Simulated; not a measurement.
# Mo$_{2}$WS$_{6}$: what the fields show

```
CELL_PARAMETERS angstrom
7.51186 0.00000 0.00000
-3.75593 6.50546 0.00000
0.00000 0.00000 3.05044
ATOMIC_POSITIONS crystal
Mo 0.33333 0.66667 0.71632
Mo 0.66667 0.33333 0.28368
W 0.00000 0.00000 0.00000
S 0.38543 0.19272 0.79271
S 0.80728 0.19272 0.79271
S 0.80728 0.61457 0.79271
S 0.19272 0.38543 0.20729
S 0.61457 0.80728 0.20729
S 0.19272 0.80728 0.20729
```

Space group P-3m1; a cell that goes back to a database of computed crystals (as listed there, or changed since), not necessarily the ambient phase; started from the K2TiF6-164 prototype, which need not be the ambient phase; computed without spin polarisation.

The calculation used an electronic-structure code, DFT, r2SCAN+rVV10, plane waves, PAW.

The density is the valence pseudo-density of a PAW calculation; it isn't the true density close to the nuclei.

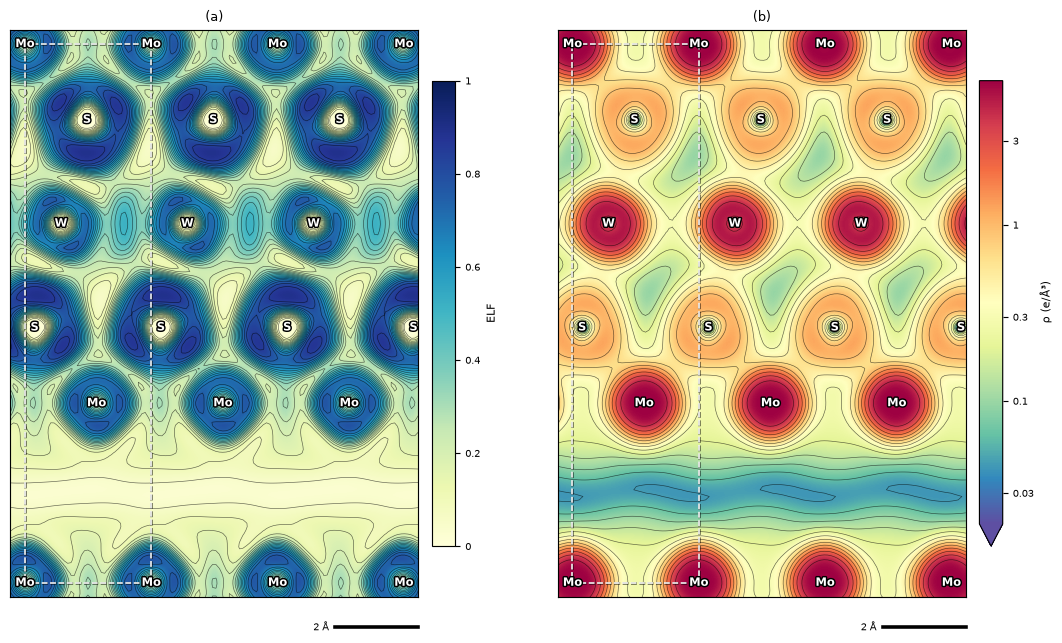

Figure 1. (a) ELF; (b) valence charge density (pseudo) on the (110) plane of the conventional cell.

> Describe what can be read from this map.

- The plane passes through Mo, W and S nuclei.
- Mo–S (2.36 Å): the density is about 0.66 e/Å³ at the midpoint; the ELF peaks at about 0.85 in the valence shell of S, 0.8 Å from its nucleus, and is about 0.45 at the midpoint.
- W–S (2.59 Å): ρ at the midpoint is about 0.41 e/Å³; the ELF peaks at about 0.90 in the valence shell of S, 0.8 Å from its nucleus, and is about 0.35 at the midpoint.
- Between the atoms the lowest density in this plane is 0.04 e/Å³.
- The features right at Mo and W lie inside the PAW spheres, where the map follows smoothed inner orbitals and isn't to be read closely.

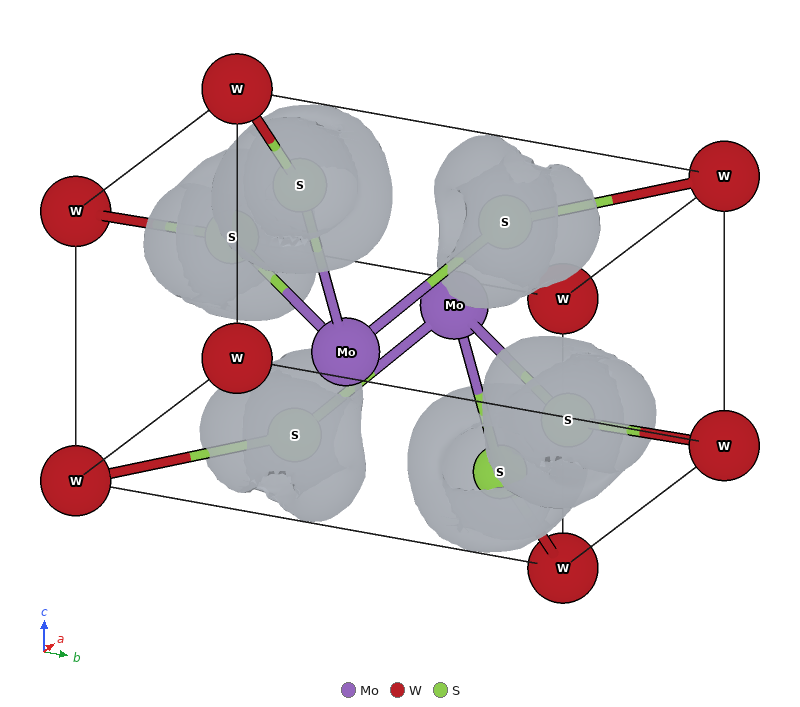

Figure 2. Isosurface of the electron localisation function at 0.8 (grey), seen at an oblique angle. Core shells and regions of very low density are left out. Sticks mark near contacts.

> What do the ELF domains correspond to?

The ELF exceeds this value in six regions wrapped around S (the valence shell of each), counted in one cell of 9 atoms. Regions shared between cells count once.

Time and hardware: the r2SCAN+rVV10 relaxation behind this (9 atoms in its input) needed 2.9 min of wall time on 4 threads of Intel Xeon at 2.5 GHz (Skylake/Cascade Lake), with a peak memory of 1.2 GiB. The command was `dft run input.yaml --threads 4 --pin off --max-ram 4608MiB --backend cpu --events-out ev --progress --plain --runs-dir out`. The host was shared, and the program was a development build.
